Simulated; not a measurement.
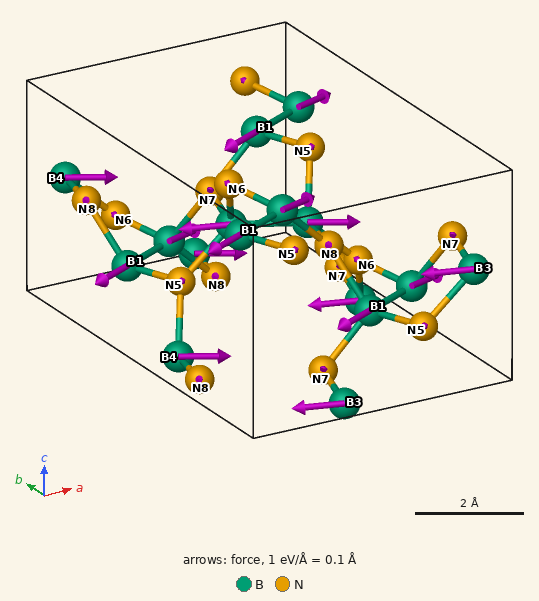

Starting geometry of solid BN (a generated structure, set up in Fdd2) (coarse preliminary run) with the computed forces as purple arrows. Style: ball-and-stick. Shown: the conventional cell (4 times the calculation's cell), from a free direction. Lengths and directions refer to the drawn axes.

Computed with an electronic-structure code, DFT PBE, scalar-relativistic, plane waves, PAW. Set-up: plane-wave cutoff 420 eV; k-point mesh 6 × 6 × 6; occupations gaussian; smearing width 0.1 eV; no spin polarisation; cell and atoms relaxed; force threshold 0.04 eV/Å; at most 70 steps.

> Is this structure relaxed? If not, where do the atoms go?

It isn't relaxed: the largest force vector, on B atoms, is 9.98 eV/Å. The atoms end up moving mostly along the starting forces (cosine between the two patterns 0.90). The largest moves relative to the cell, 0.64 Å, are those of B atoms. By element the largest moves are B 0.64 Å, N 0.23 Å. The volume changes by +45.3 %, with a 5.560 → 8.524 Å (+53.3 %), b 8.286 → 8.521 Å (+2.8 %), c 4.219 → 3.889 Å (−7.8 %). Some distances before and after: B–B 1.420 → 3.336 Å, B–N 2.089 → 3.274 Å, B–N 1.414 → 1.495 Å, B–N 1.419 → 1.407 Å. Bonds break: B–B (1.42 → 3.34 Å). Bond angles that change, for instance: B–N–B 139.5° → 114.0°, N–B–N 100.5° → 122.0°, B–N–B 106.1° → 123.0°. The space group (tolerance 0.01 Å) goes from Fdd2 (No. 43) to I-42d (No. 122). Over 15 accepted moves (20 points after the start) the energy falls by 12.279 eV per cell of the calculation. The largest force component goes from 9.2 to 0.015 eV/Å. The pressure goes from 111.65 to 0.07 GPa. The line search rejected the trial step at point 7 of the run, counted from 0. The SCF was repeated 4 times at an unchanged geometry on a basis and grid sized afresh for the cell, which shifted the energy by 0.938 eV per cell of the calculation at most. Cost: 4.7 min on 1 thread of Arm Neoverse N1, on a shared host, peak memory 0.35 GiB.
